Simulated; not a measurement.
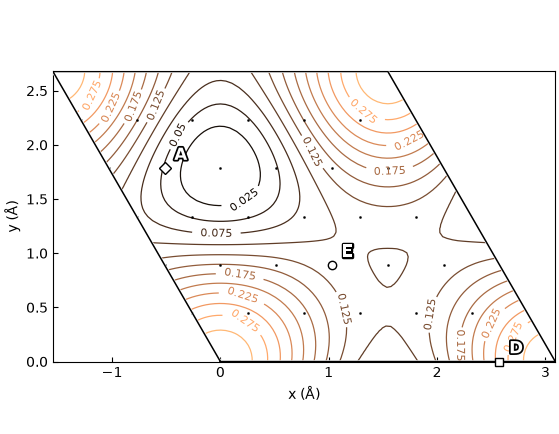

A bilayer of two SiC sheets of the honeycomb type, the upper one turned by 180 degrees about the normal (4 atoms in the cell). The upper layer of a bilayer is slid over the lower one; relaxed at each slide: nothing; the origin of the map has C3 above C1; the distance between the facing planes is held at 3.46 Å. Places are given modulo a cell vector. The map is drawn in real space over the plane of the slide. Grid: 6 × 6 points; 10 points were computed and 26 follow by symmetry. Energies are in J/m², from the lowest grid point. At a held distance the lowest stacking need not be the one that binds best once the distance relaxes. Method: DFT PBE+D3(BJ), scalar-relativistic, plane waves, PAW. Settings: cutoff 420 eV, k-mesh 9×9×1, gaussian smearing 0.05 eV, no spin polarisation.

The picture shows contour lines labelled in J/m², dots at the grid points, the outline of one cell of the plane, lettered points. Between grid points the surface is interpolated.

Question: Rank the lettered points by energy, lowest first.

Answer: A (0.048 J/m²), E (0.112 J/m²), D (0.258 J/m²).

Time and hardware: the run behind this (4 atoms in its input) needed 51 s of wall time on one thread of Arm Neoverse V2. The command was `dft run input.yaml --threads 1 --pin off --max-ram 3072MiB --backend cpu --events-out ev --progress --plain --runs-dir out`. The host was shared with other jobs. The program was a development build.
